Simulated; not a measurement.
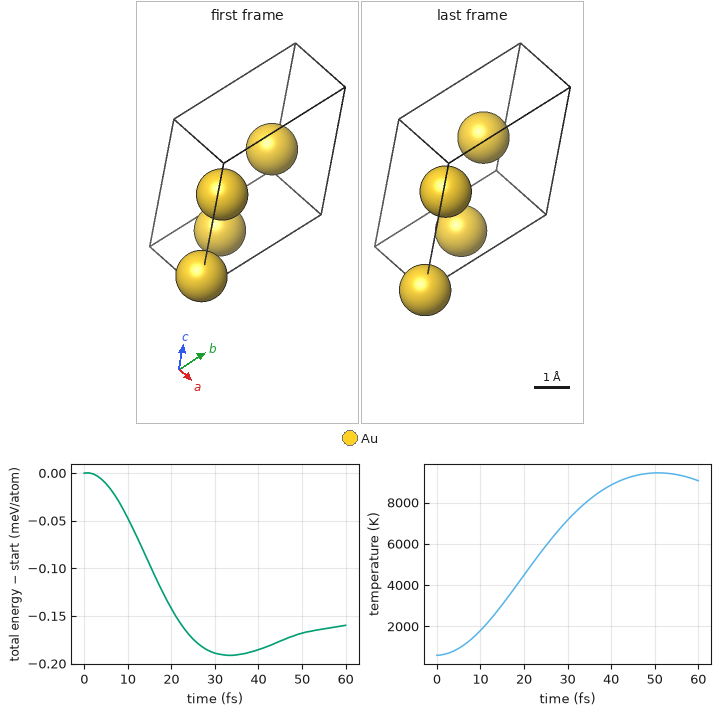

First-principles dynamics of a 4-atom cell of Au, 60 fs long. The picture is a spheres-only view of the simulation cell, seen slightly off an axis.

The calculation used an electronic-structure code, DFT, PAW plane waves, PBE. Set-up: plane-wave cutoff 420 eV; k-point mesh 4 × 4 × 4; cold smearing 0.15 eV; constant energy (NVE); velocities drawn for 600 K; time step 1 fs.

Input
```yaml
crystal:
  lattice:
    - [-4.178382, -0.0319, -0.002123]
    - [0.002123, -0.026541, 4.195868]
    - [-2.05623, 4.041686, 2.070332]
  atoms:
    - { symbol: Au, position: [0.93635, 0.026567, 0.077831] }
    - { symbol: Au, position: [0.398504, 0.409662, 0.021388] }
    - { symbol: Au, position: [0.324121, 0.791735, 0.403977] }
    - { symbol: Au, position: [0.665656, 0.221752, 0.50798] }
kpoints:
  mp_grid: { grid: [4, 4, 4] }
magnetization:
  spin_polarized: false
scf:
  occupations: { method: cold, width: 0.15 }
hamiltonian:
  pseudopotentials: { kind: paw }
  xc: pbe
basis:
  ecutwfc: 420
md:
  timestep: 1.0
  n_steps: 60
  ensemble: nve
  temperature: 600.0
  initial_velocities: maxwell_boltzmann
  seed: 880030
```

Run as
```bash
dft run input.yaml --threads 2 --pin off --max-ram 2560MiB --backend cpu --events-out ev --progress --plain --runs-dir out
```

> Is this trajectory numerically sound?

The total energy stays between −0.19 and 0.00025 meV per atom of its start. A straight-line fit has a slope that amounts to −0.17 meV per atom over 60 fs (under 0.1 % of the mean kinetic energy), and the ripple about it is under 0.1 % of the kinetic energy's fluctuation. With a drift under 2 % and a ripple under 7 %, the integration is accurate. The mean temperature in the second half is 8857 K (standard deviation 667 K). The starting point lies high in potential energy, and that energy turns into motion. The potential energy in the second half lies on average 801 meV per atom below the first frame. The first frame is far from relaxed (forces up to 8.2 eV/Å), so much of the motion is the structure settling.

Limits of the set-up: the k-point mesh may be coarse for a cell with partly filled bands.

Cost: 2.7 min on 2 threads of Arm Neoverse V1, with other jobs on the host, peak memory 0.41 GiB.
